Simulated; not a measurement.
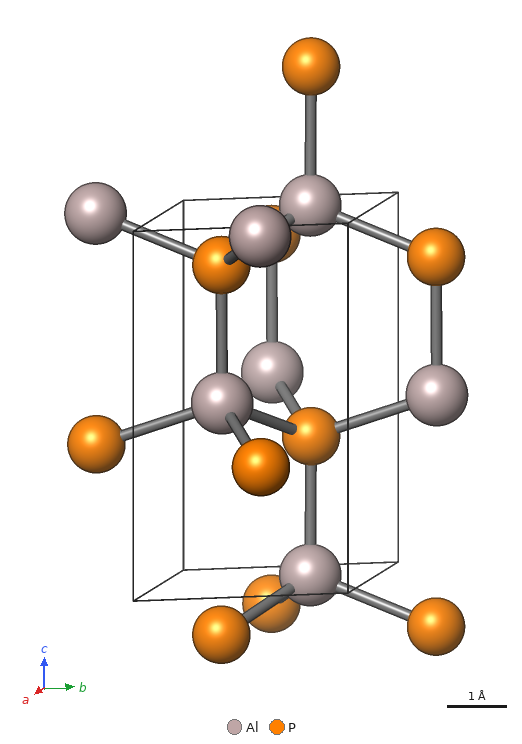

This ball-and-stick model is shown slightly off an axis. Atoms at the boundary of the unit cell (the box) are drawn once for each face, edge or corner they touch. Every bond is drawn to its end, so some atoms lie outside the box.

AlP, a = 3.868 Å, b = 3.783 Å, c = 6.352 Å, α = 90.00°, β = 90.00°, γ = 117.84°. Strictly the space group is P2_1 (No. 4, within 0.01 Å). It is a distorted form of a primitive hexagonal structure, space group P6_3mc (No. 186) within 0.45 Å: wurtzite. The starting point was a structure type filled with these elements by a generator (whether the compound takes this form wasn't checked). The cell was then strained or its atoms displaced on purpose. It was run through an electronic-structure code as a DFT input.

This one geometry was computed with an electronic-structure code (DFT, plane waves, PAW) at three levels of theory: PBE, HSE06 and r2SCAN. It was relaxed with r2SCAN and then strained.

Question: How does the band gap change with the level of theory?

Answer: PBE: a gap of 1.49 eV, indirect; r2SCAN: a gap of 1.82 eV, indirect; HSE06: a gap of 2.19 eV, indirect.

Question: Collect the results in a table.

Answer:
| level | cutoff (eV) | k-mesh of the run's cell | gap (eV) | pressure (GPa) |
| --- | --- | --- | --- | --- |
| PBE | 420 | 12×12×4 | 1.49 | 1.3 |
| HSE06 | 420 | 6×6×4 | 2.19 | -0.1 |
| r2SCAN | 500 | 12×12×4 | 1.82 | 0.0 |

Gaps are taken on the k-mesh, the band path or extra points of each run.

Wall-clock times with 4 atoms in the input: PBE single point, 15 s; r2SCAN single point, 34 s; HSE06 single point, 2.3 min. They ran on 4 threads of Arm Neoverse N1. Launch command: `dft run input.yaml --threads 4 --pin off --max-ram 4608MiB --backend cpu --events-out ev --progress --plain --runs-dir out`. The times give a sense of scale, and aren't a controlled comparison. The hosts were shared, so the times are rough. The program was a development build.
